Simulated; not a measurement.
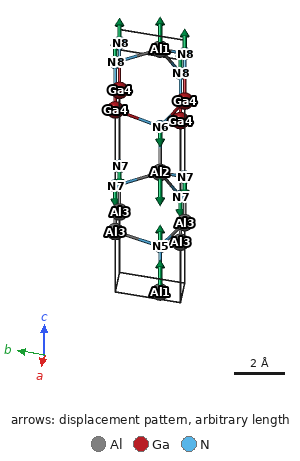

One vibrational mode of a crystal of Al3GaN4 (a generated structure) at the zone centre. The green arrows are the displacements of the atoms (eigenvector over the root of the mass), of arbitrary overall length and sign. The picture is a ball-and-stick view of the cell of the calculation, seen from a free direction.

These are results of an electronic-structure code, DFT PBE, scalar-relativistic, plane waves, PAW, not measurements. (plane-wave cutoff 420 eV; k-point mesh 12 × 12 × 4; occupations fixed; no spin polarisation)

Frequencies are those without the non-analytic (LO–TO) term.

> Give the symmetry, activity and frequency of this mode.

This is the A₁ mode at 41.6 meV, optical level 5 of 14, counted from below, infrared- and Raman-active by symmetry. The Ga atoms hardly move; all motion is along c; it stretches the Ga–N bonds (1.99 Å); the kinetic energy is shared as Al 69 %, N 31 %. Its infrared intensity is 0.39 (D/Å)²/amu.

Run time: the PBE phonon run behind this took 14 min of wall time on 4 threads of Arm Neoverse V2, with a peak memory of 2.2 GiB. The host was shared, so the time is rough. The program was a development build.
